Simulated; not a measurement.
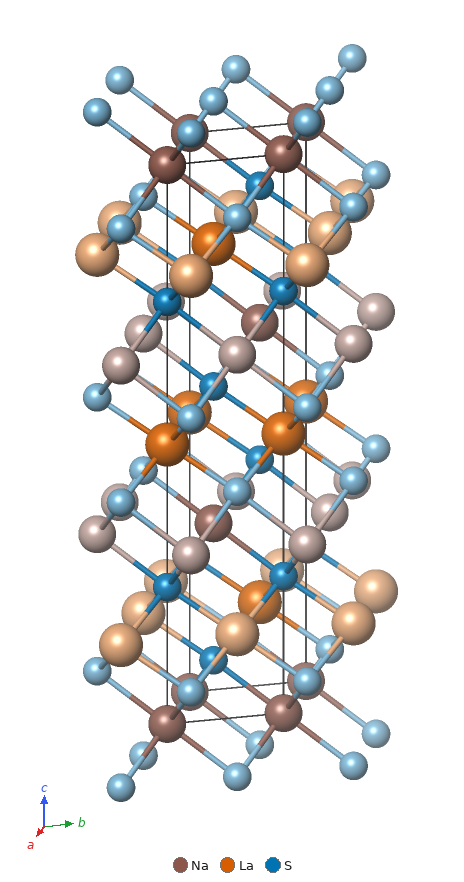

Ball-and-stick representation of a periodic structure, projected slightly off an axis. Lines trace the edges of the conventional unit cell. Outside the box, the atoms bonded to those within are drawn, in fainter colours.

NaLaS₂, α-NaFeO₂ type, space group R-3m (No. 166), a = 4.246 Å, b = 4.246 Å, c = 19.946 Å, α = 90.00°, β = 90.00°, γ = 120.00°. The starting point was a structure type filled with these elements by a generator (whether the compound takes this form wasn't checked). The cell was then strained or its atoms displaced on purpose. It was run through an electronic-structure code as a DFT input.

This one geometry was computed with an electronic-structure code (DFT, plane waves, PAW) at three levels of theory: r2SCAN, PBE and HSE06. It was relaxed with r2SCAN and then strained.

How does the band gap change with the level of theory?

Answer. PBE: a gap of 2.60 eV, indirect; r2SCAN: a gap of 2.96 eV, indirect; HSE06: a gap of 3.42 eV, indirect.

Collect the results in a table.

Answer.
| level | cutoff (eV) | k-mesh of the run's cell | gap (eV) | pressure (GPa) |
| --- | --- | --- | --- | --- |
| r2SCAN | 500 | 8×8×8 | 2.96 | -0.6 |
| PBE | 420 | 8×8×8 | 2.60 | -0.4 |
| HSE06 | 420 | 6×6×6 | 3.42 | -0.9 |

Gaps are taken on the k-mesh or band path of each run.

Wall time of the runs with 4 atoms in the input: PBE single point, 3.1 s; r2SCAN single point, 6.7 s; HSE06 single point, 3.8 min. They ran on 4 threads of Arm Neoverse V1. The times give a sense of scale, and aren't a controlled comparison. The hosts were shared, and the program was a development build.
